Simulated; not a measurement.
System: InGaP₂ (ordered alloy on zincblende lattice), space group P-4m2, 4 atoms in the cell, relaxed with r2SCAN; a = 4.004 Å, c = 5.713 Å (tetragonal axes). Run without spin-orbit coupling: PBE, built-in PAW set, 6×6×4 k mesh, 420 eV cutoff, Fermi-Dirac smearing of 0.02 eV. Run with it: PBE, built-in PAW set, 6×6×4 k mesh, 420 eV cutoff, Fermi-Dirac smearing of 0.02 eV. Neither carries moments.

Without spin-orbit coupling the direct gap is 0.92 eV at Γ.

> What does spin-orbit coupling change near the gap?

Without it a twofold level lies 0.190 eV above a single one. The coupling mixes them into three pairs, the lower two 0.050 and 0.237 eV under the top one. The vertical gap goes from 0.92 to 0.89 eV at Γ. The smallest gap over all k points computed narrows from 0.92 eV (valence top at Γ, conduction bottom at Γ) to 0.89 eV.

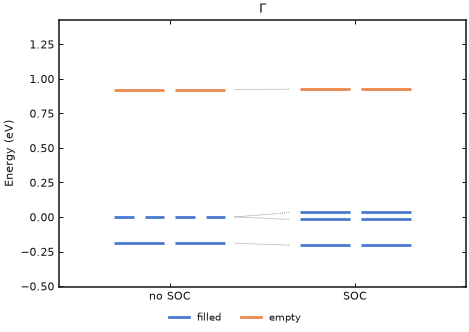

Levels at Γ, each bar one state with spin counted. Zero is the valence top without spin-orbit coupling, and the two sets are aligned on the mean of the six top valence states at Γ.

LDA, GGA and most meta-GGA functionals understate gaps. The cell was built by a generator and needn't be a form met in nature.

Of two timed runs behind this (inputs of 4 atoms), the shorter took 8 s of wall time and the longer 30 s, on 2 threads of Arm Neoverse V1. For example: PBE band structure, 8 s. Launch command: `dft run input.yaml --threads 2 --pin off --max-ram 2211MiB --backend cpu --events-out ev --progress --plain --runs-dir out`. The hosts were shared with other jobs. The program was a development build.
